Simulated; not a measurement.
## Single-point calculation, with input and output: Zn₄₃Mg₅O₄₈ (part 2 of 2)

Zn₄₃Mg₅O₄₈ (96 atoms in the cell); DFT, HSE06, PAW, plane waves; cutoff 420 eV, 1×1×1 k-mesh, Fermi–Dirac smearing of 0.01 eV. The structure was built on a prototype by a generator; it need not be a known phase.

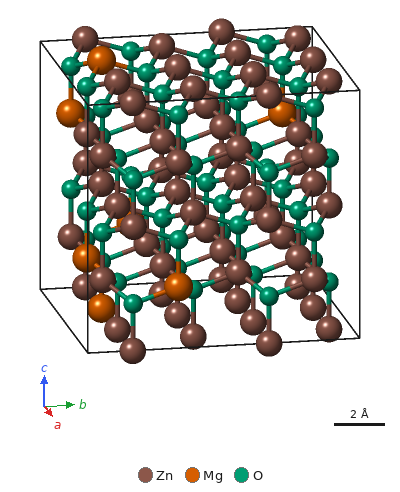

**Figure 1.** The structure (ball-and-stick view of the cell of the calculation, seen slightly off an axis).

Log, continued:
```
SCF iter   1: F=—  HF=-179598.503457 eV  |F-HF|=—  |Δ(HF+E_count)|=         —  Δρ=6.33e-5  dr2=3.15e-5  ethr=8.22e-7  ⟨swp⟩=12.0  Hψ=1203  notcnv=0
preconditioner: auto → none  [insulator: Δε(μ)=2.789 eV  Ē_g=15.535 eV  σ=0.010 eV  W_gap=1.00  n_scr=336 (ndim 8)  ℏωp=31.5 eV  f_vac=0.048  D(μ)=0.00/eV (n_scr^D=0)]
SCF iter   2: F=—  HF=-179598.503524 eV  |F-HF|=—  |Δ(HF+E_count)|=   6.76e-5  Δρ=2.89e-5  dr2=7.15e-6  ethr=3.15e-9  ⟨swp⟩=6.0  Hψ=1951  notcnv=0
SCF iter   3: F=—  HF=-179598.503522 eV  |F-HF|=—  |Δ(HF+E_count)|=   2.41e-6  Δρ=9.41e-6  dr2=5.10e-7  ethr=6.06e-10  ⟨swp⟩=4.0  Hψ=1346  notcnv=0
SCF iter   4: F=—  HF=-179598.503524 eV  |F-HF|=—  |Δ(HF+E_count)|=   1.96e-6  Δρ=6.59e-6  dr2=3.19e-7  ethr=4.43e-11  ⟨swp⟩=6.0  Hψ=1723  notcnv=0  defer=4
SCF iter   5: F=-179598.503524 eV  HF=-179598.503524 eV  |F-HF|=1.84e-8  |Δ(HF+E_count)|=   1.24e-8  Δρ=1.67e-6  dr2=2.73e-8  ethr=3.69e-11  ⟨swp⟩=6.0  Hψ=1128  notcnv=0
SCF 3 converged in 5 iterations: F = -179598.503524 eV  dr2 = 2.73e-8
  Residual-converged pass: ⟨swp⟩=4.0  Hψ=1170  notcnv=0  max |occ|·‖R‖ = 2.7e-6 eV (tolerance 3.1e-6 eV)  dr2=2.84e-8  dr2_onsite=1.94e-9  max |Δocc| = 0.0e0
hybrid outer 2: dexx = +2.820e-5 eV, tail = 2.99e-7 eV, Δε = 3.70e-3 eV (about 7.03e-5 eV left of the loop's levels), ΔF = 3.66e-3 eV/Å (tail 6.71e-4)
NSCF: frozen V_eff on 1 k-points
hybrid SCF converged: 2 outer / 12 inner (+5 warm-up), last move |dexx| = 2.82e-5 eV, tail = 2.99e-7 eV
Stability not checked: this state was not tested for a lower state beside it, because the functional holds exact exchange (a hybrid, or Hartree-Fock), whose exchange loop this test does not read (fock_operator; see scf.lower_state_search)
Free energy (F): -179598.503519 eV
Harris-Foulkes:  -179598.503519 eV  (|F-HF|=1.84e-8)
Internal energy: -179598.503519 eV  (E = F + TS)
E sigma→0 (E₀):  -179598.503519 eV
Fermi energy:    7.270641 eV
--- Per-component energies (eV) ---
  E_band       = -1998.892250
  E_kinetic    = 14476.093023
  E_local      = -95740.109861  (includes V_loc(G=0)·N_el)
  E_nonlocal   = 29553.824617
  E_hartree    = 39105.600133
  E_xc         = -7606.337284
  E_vxc        = -5498.960041  (∫ρ·V_xc dr)
  E_exx        = -2997.476435  (= α·E_x^exact, valence–valence)
  E_paw        = -86933.442680  (= ΣΔE_a)
  E_vpaw       = -17006.082872  (= ΣTr[D̂ρ^β])
  E_aug_tail   = 0.102748  (compensation charges beyond the density's cutoff)
  E_ewald      = -69482.852503
  E_core_change = 26.094591  (= ΣΔE_core)
  E_smearing   = -0.000000  (= −TS)
  E_closure    = 0.000131  (closes the sum)
  Σ components = -179598.503519   (vs F -179598.503519, Δ=-2.91e-11)
--- Forces (eV/Å), atoms counted from 1 ---
  atom   1  Zn    -0.00584956    -0.02035199    -0.00071142
  atom   2  Zn     0.01064441    -0.00173641     0.00925331
  atom   3  Zn    -0.02534350    -0.01693859     0.00010795
  atom   4  Zn    -0.00444140     0.00478782     0.00539511
  atom   5  Zn    -0.02225236    -0.01622247    -0.00324718
  atom   6  Zn    -0.01465196     0.00704123     0.01069614
  atom   7  Zn    -0.01399136     0.00622978     0.00458811
  atom   8  Zn     0.00066291    -0.01093683    -0.00577188
  atom   9  Zn    -0.00547001     0.00301956     0.00888359
  atom  10  Zn    -0.01021428    -0.02511887     0.01657612
  atom  11  Zn     0.00870836    -0.03489816    -0.00939411
  atom  12  Zn    -0.01037591    -0.03129448     0.01164295
  atom  13  Zn     0.00819896    -0.01094923    -0.01634825
  atom  14  Zn     0.00799406     0.00497654     0.01411217
  atom  15  Zn     0.00419156     0.00805793    -0.00872451
  atom  16  Zn    -0.00018495    -0.00735396     0.01020356
  atom  17  Zn     0.01741838     0.01788842     0.00108591
  atom  18  Zn    -0.00021794    -0.00097560    -0.00135544
  atom  19  Zn     0.02079796    -0.00003837    -0.00720559
  atom  20  Zn    -0.00233821    -0.01412391    -0.00106715
  atom  21  Zn     0.00842299    -0.01705416    -0.03004183
  atom  22  Zn    -0.01747203     0.04036694    -0.00510512
  atom  23  Zn    -0.02269619     0.00589800    -0.02946011
  atom  24  Zn    -0.00016731     0.01196280    -0.01966739
  atom  25  Zn    -0.02475840    -0.00749235     0.00491702
  atom  26  Zn    -0.00471060     0.02181683    -0.01953147
  atom  27  Zn     0.00244170     0.02924450     0.00092043
  atom  28  Zn     0.02359082     0.00256433    -0.02067461
  atom  29  Zn    -0.00182995    -0.00034982    -0.00520160
  atom  30  Zn     0.00765865     0.00764902    -0.00427912
  atom  31  Zn     0.01090959     0.00977069     0.00485798
  atom  32  Zn    -0.00262877     0.02770566    -0.01745670
  atom  33  Zn    -0.00636217     0.01737442    -0.00641593
  atom  34  Zn     0.00576373     0.01008379    -0.02664581
  atom  35  Zn     0.00659347    -0.00403160     0.00113093
  atom  36  Zn    -0.00304475     0.02799684    -0.02300136
  atom  37  Zn     0.01889887     0.01287144    -0.00238585
  atom  38  Zn     0.01271267     0.01388957    -0.01251033
  atom  39  Zn     0.01094698     0.00964882     0.00295022
  atom  40  Zn    -0.01102979    -0.01548288    -0.03010543
  atom  41  Zn    -0.00226789     0.01444551    -0.00226854
  atom  42  Zn    -0.00631528     0.00345291    -0.01502302
  atom  43  Zn    -0.00399761     0.00786460    -0.00253486
  atom  44  Mg     0.03393997     0.01079155    -0.01055507
  atom  45  Mg     0.00897303     0.00419078    -0.01793774
  atom  46  Mg     0.00825884    -0.01337018    -0.05751502
  atom  47  Mg     0.01179960     0.02816580    -0.00594802
  atom  48  Mg     0.01977602    -0.01761993    -0.02931292
  atom  49  O      0.00145858     0.16140941     0.05417407
  atom  50  O      0.13856062    -0.08728021     0.07336887
  atom  51  O      0.12140927    -0.06547484    -0.08077116
  atom  52  O     -0.11800148    -0.06891300     0.05444539
  atom  53  O     -0.11618379    -0.08819032     0.04589542
  atom  54  O      0.00751731    -0.01460657     0.00862562
  atom  55  O     -0.00610965    -0.01105587    -0.00245258
  atom  56  O     -0.00346291    -0.00485158     0.00738196
  atom  57  O     -0.13684165    -0.06929362     0.04590169
  atom  58  O     -0.02131372     0.01629332     0.01405987
  atom  59  O     -0.00285441    -0.00534245    -0.00663489
  atom  60  O      0.00086332    -0.00497722    -0.00057214
  atom  61  O     -0.00261139     0.00134298     0.00038454
  atom  62  O     -0.00016489     0.16331515     0.05306059
  atom  63  O      0.00013065     0.02171951    -0.00084851
  atom  64  O      0.11549989     0.05535003     0.09221310
  atom  65  O      0.12106340    -0.08718865     0.05229235
  atom  66  O     -0.00550778    -0.01073272     0.00924984
  atom  67  O     -0.01426590    -0.00691781    -0.00642895
  atom  68  O     -0.00689244     0.00005791     0.01071962
  atom  69  O     -0.00869081     0.16194280     0.05092728
  atom  70  O     -0.13065255    -0.07691978     0.06253968
  atom  71  O     -0.00061707     0.01475413     0.00428673
  atom  72  O     -0.00477524     0.00762759     0.01298408
  atom  73  O      0.01118262     0.00440894     0.02537939
  atom  74  O      0.11130150     0.07320526    -0.07551338
  atom  75  O     -0.00079074    -0.00759794    -0.14786551
  atom  76  O      0.00330010    -0.00683151     0.00117202
  atom  77  O      0.00290297     0.00513604    -0.13978716
  atom  78  O     -0.11591653     0.08876001     0.06470653
  atom  79  O      0.00078570     0.00037436     0.01000215
  atom  80  O      0.00505631    -0.15348509     0.05570646
  atom  81  O      0.01050086    -0.01313278     0.01014639
  atom  82  O      0.00944535    -0.01290765     0.00664945
  atom  83  O      0.01564429    -0.00809769     0.01380629
  atom  84  O      0.01208305    -0.01795397     0.00678348
  atom  85  O     -0.00429226     0.01777873     0.02244920
  atom  86  O     -0.00386297     0.00918242     0.00056999
  atom  87  O     -0.00608100    -0.00193048     0.00704961
  atom  88  O     -0.00108701    -0.00534837     0.00862718
  atom  89  O     -0.01285469    -0.01116258     0.00255302
  atom  90  O      0.00058669    -0.01414772     0.00357353
  atom  91  O      0.00668872    -0.00202816     0.01498101
  atom  92  O     -0.00496974    -0.01145207    -0.14229290
  atom  93  O     -0.00620118    -0.02233502     0.00724075
  atom  94  O     -0.00203896    -0.01477768     0.00483160
  atom  95  O     -0.00774737     0.00132026     0.01797199
  atom  96  O      0.00190036    -0.00250499     0.00621640
  max |Σ_I F_I| component: 3.22e-4 eV/Å
--- Band table (eV) ---
  k-point 0: bands = ["-71.2959", "-71.2927", "-71.2898", "-71.2862", "-71.2782", "-36.2099", "-36.2098", "-36.2071", "-36.2064", "-36.2050", ... 313 levels left out ..., "2.8516", "2.8871", "2.8934", "2.9121", "2.9412", "2.9908", "3.0123", "3.0260", "3.0552", "3.0762", "3.1027", "3.1644", "3.1859", "3.2053", "3.2177", "3.2471", "3.2652", "3.3480", "3.3903", "3.4864", "3.5572", "3.6059", "3.6167", "3.6348", "3.6379", "3.7844", "3.8099", "3.8171", "3.8431",
      "3.9069", "3.9784", "4.0045", "4.0335", "4.0549", "4.0911", "4.1206", "4.1570", "4.1786", "4.2075", "4.2263", "4.2422", "4.2524", "4.2633", "4.2806", "4.3004", "4.3117", "4.3177", "4.3381", "4.3642", "4.3740", "4.3952", "4.4213", "4.4510", "4.4639", "4.4937", "4.4983", "4.5239", "4.5392", "4.5428", "4.5488", "4.5526", "4.5678", "4.5763", "4.5828", "4.5906", "4.5927", "4.6318", "4.6450", "4.6531",
      "4.6587", "4.6618", "4.6689", "4.6733", "4.6788", "4.7838", "4.7991", "4.8181", "4.8332", "4.8489", "4.8634", "4.8964", "4.9699", "4.9892", "5.0051", "5.0251", "5.0472", "5.0632", "5.0770", "5.0875", "5.1674", "5.1989", "5.2236", "5.2524", "5.3587", "5.3604", "5.3891", "5.4287", "5.4329", "5.5097", "5.5264", "5.5271", "5.8174", "5.8691", "5.8736", "8.6627", "11.1014", "11.1394", "11.3252", "11.4280",
      "11.7323", "11.7738", "12.6809", "12.7033", "12.7370", "12.7561", "12.8894", "12.9114", "12.9523", "12.9805", "13.1000", "13.1349", "13.1672", "13.2025", "13.4052", "13.5083", "13.5163", "13.5283", "13.5472", "13.5606", "13.5654", "13.5940", "13.6664", "13.7053", "13.7201", "14.0496", "14.6820", "15.2410", "15.2859", "15.3215", "15.3342", "15.3608", "15.4928", "15.5156", "15.5288", "15.5434", "15.6474", "15.6908", "15.7469", "15.7603",
      "15.7756", "15.8094", "15.8256", "15.8402", "15.8532", "15.8673", "15.9831", "15.9912", "15.9960", "16.0111", "16.0218", "16.0548", "16.0613", "16.0986", "16.1138", "16.1951", "16.2436", "16.2555", "16.2925", "16.3262", "16.3883", "16.7615", "16.7949", "16.8576", "16.8848", "16.9000", "16.9152", "16.9279", "16.9477", "16.9521", "16.9592", "17.0326", "17.0804", "17.1160", "17.1362", "17.1996", "17.2220", "17.3470", "17.3939", "17.4182",
      "17.4644", "17.4796", "17.5213", "17.5352", "17.5853", "17.6095", "17.6421", "17.8672", "18.0449", "18.1374", "18.1620"]
--- Löwdin populations: 96 sites ---
  site symbol       q [e]
     0     Zn     10.5284
     1     Zn     10.5249
     2     Zn     10.5279
     3     Zn     10.5288
     4     Zn     10.5268
     5     Zn     10.5251
     6     Zn     10.5250
     7     Zn     10.5233
     8     Zn     10.5274
     9     Zn     10.5268
    10     Zn     10.5256
    11     Zn     10.5272
    12     Zn     10.5239
    13     Zn     10.5237
    14     Zn     10.5252
    15     Zn     10.5250
    16     Zn     10.5251
    17     Zn     10.5235
    18     Zn     10.5250
    19     Zn     10.5253
    20     Zn     10.5268
    21     Zn     10.5291
    22     Zn     10.5269
    23     Zn     10.5252
    24     Zn     10.5274
    25     Zn     10.5238
    26     Zn     10.5240
    27     Zn     10.5254
    28     Zn     10.5273
    29     Zn     10.5239
    30     Zn     10.5257
    31     Zn     10.5255
    32     Zn     10.5251
    33     Zn     10.5279
    34     Zn     10.5285
    35     Zn     10.5251
    36     Zn     10.5253
    37     Zn     10.5236
    38     Zn     10.5237
    39     Zn     10.5270
    40     Zn     10.5283
    41     Zn     10.5239
    42     Zn     10.5241
    43     Mg      8.4201
    44     Mg      8.4182
    45     Mg      8.4187
    46     Mg      8.4192
    47     Mg      8.4202
    48      O      7.3418
    49      O      7.3423
    50      O      7.3706
    51      O      7.3402
    52      O      7.3414
    53      O      7.3122
    54      O      7.3120
    55      O      7.3122
    56      O      7.3408
    57      O      7.3124
    58      O      7.3119
    59      O      7.3126
    60      O      7.3124
    61      O      7.3428
    62      O      7.3114
    63      O      7.3725
    64      O      7.3418
    65      O      7.3123
    66      O      7.3126
    67      O      7.3120
    68      O      7.3414
    69      O      7.3409
    70      O      7.3121
    71      O      7.3118
    72      O      7.3117
    73      O      7.3710
    74      O      7.3413
    75      O      7.3115
    76      O      7.3419
    77      O      7.3405
    78      O      7.3118
    79      O      7.3424
    80      O      7.3122
    81      O      7.3124
    82      O      7.3126
    83      O      7.3122
    84      O      7.3123
    85      O      7.3123
    86      O      7.3122
    87      O      7.3121
    88      O      7.3125
    89      O      7.3122
    90      O      7.3118
    91      O      7.3409
    92      O      7.3123
    93      O      7.3124
    94      O      7.3123
    95      O      7.3126
  spilling = 0.009045 (of n_electrons = 854.000000)
```

Key numbers:

| quantity | value |
| --- | --- |
| outcome | converged |
| space group (tolerance 0.01 Å) | P1 (1) |
| electrons treated | 854 |
| free energy | −179598.5035 eV |
| Fermi energy | 7.271 eV |
| largest force (length of the vector) | 0.179 eV/Å |
| hardware | 1 × NVIDIA GB300 Max-Q, 32 threads of Arm Neoverse-V2, 180 GiB of memory available, shared host |
| wall time | 30 s (CPU time 2.9 min) |
| peak memory | 5.2 GiB |

Notes:

The k-point mesh may be coarse for a cell of this size, so the results may not be converged.
